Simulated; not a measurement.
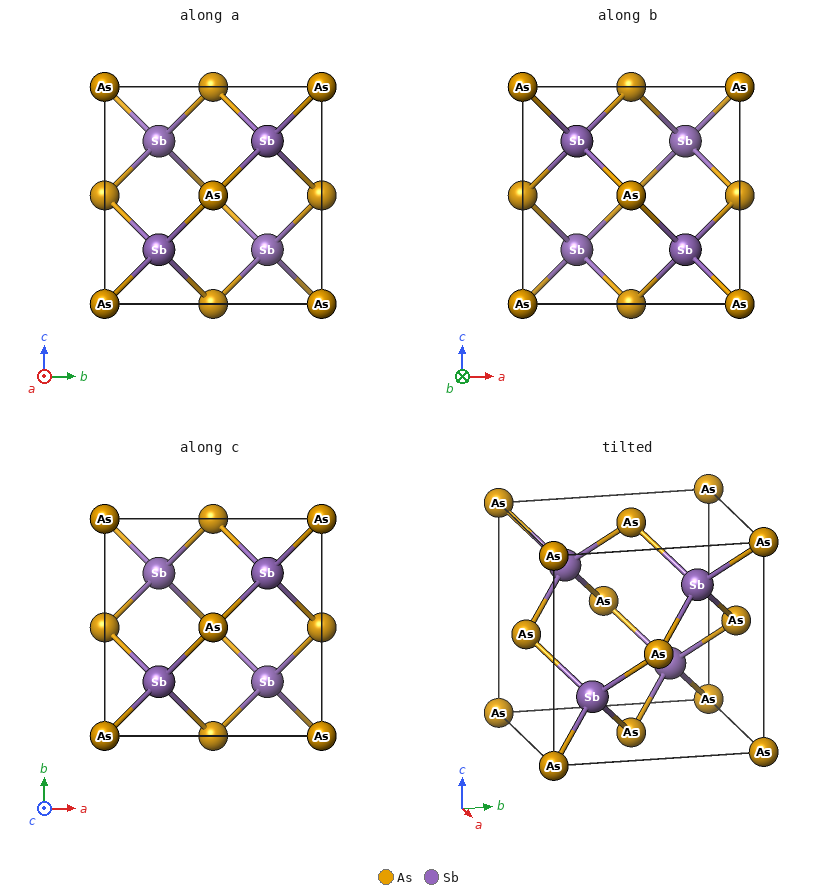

Ball-and-stick model, viewed along the a axis, along the b axis, along the c axis and slightly off an axis. One conventional unit cell is framed, with atoms on its boundary repeated.

Lattice parameters: a = 6.5500 Å, b = 6.5500 Å, c = 6.5500 Å, α = 90.000°, β = 90.000°, γ = 90.000°.

### Express the structure as a CIF in P1 with every atom of the cell.

```cif
data_structure
_symmetry_space_group_name_H-M 'P 1'
_symmetry_Int_Tables_number 1
_cell_length_a 6.5500
_cell_length_b 6.5500
_cell_length_c 6.5500
_cell_angle_alpha 90.000
_cell_angle_beta 90.000
_cell_angle_gamma 90.000
_cell_volume 281.00
loop_
_atom_site_label
_atom_site_type_symbol
_atom_site_fract_x
_atom_site_fract_y
_atom_site_fract_z
_atom_site_occupancy
As1 As 0.0000 0.0000 0.0000 1
Sb1 Sb 0.2500 0.2500 0.7500 1
As2 As 0.0000 0.5000 0.5000 1
Sb2 Sb 0.2500 0.7500 0.2500 1
As3 As 0.5000 0.0000 0.5000 1
Sb3 Sb 0.7500 0.2500 0.2500 1
As4 As 0.5000 0.5000 0.0000 1
Sb4 Sb 0.7500 0.7500 0.7500 1
```

The initial geometry was a structure type filled with these elements by a generator (whether the compound takes this form wasn't checked). Earlier steps of the study may have refined or changed the cell and positions. It went into a calculation with the program.

Time and hardware: the run behind this (2 atoms in its input) took 26 s of wall time on one thread (processor not recorded). The program was a development build.
